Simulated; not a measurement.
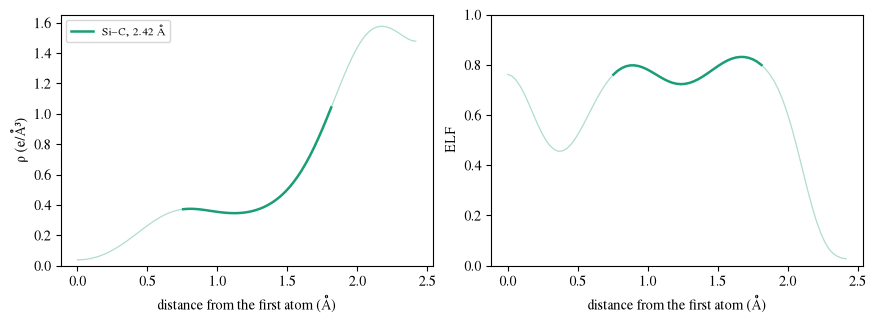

Figure. SiC. Valence electron density and ELF along straight lines between neighbouring atoms. Thin, pale parts lie inside the atomic spheres.

Space group Fm-3m; a generated structure, not necessarily the stable one; computed pressure about −38 GPa in this cell.

All numbers below come from Kohn-Sham DFT of a periodic cell, PBE, built-in PAW.

In a PAW calculation such maps are meaningful between the atoms, not at the nuclei.

Question: What can be read from the curves?

Answer: Si–C (2.42 Å): ρ at the midpoint is about 0.35 e/Å³; the ELF peaks at about 0.85 between the atoms.

Cost: the PBE single point behind this (2 atoms in its input) took 0.54 s (wall time) on 2 threads of Arm Neoverse V2, with a peak memory of 0.26 GiB. The host was shared, so the time is rough. The program was a development build.
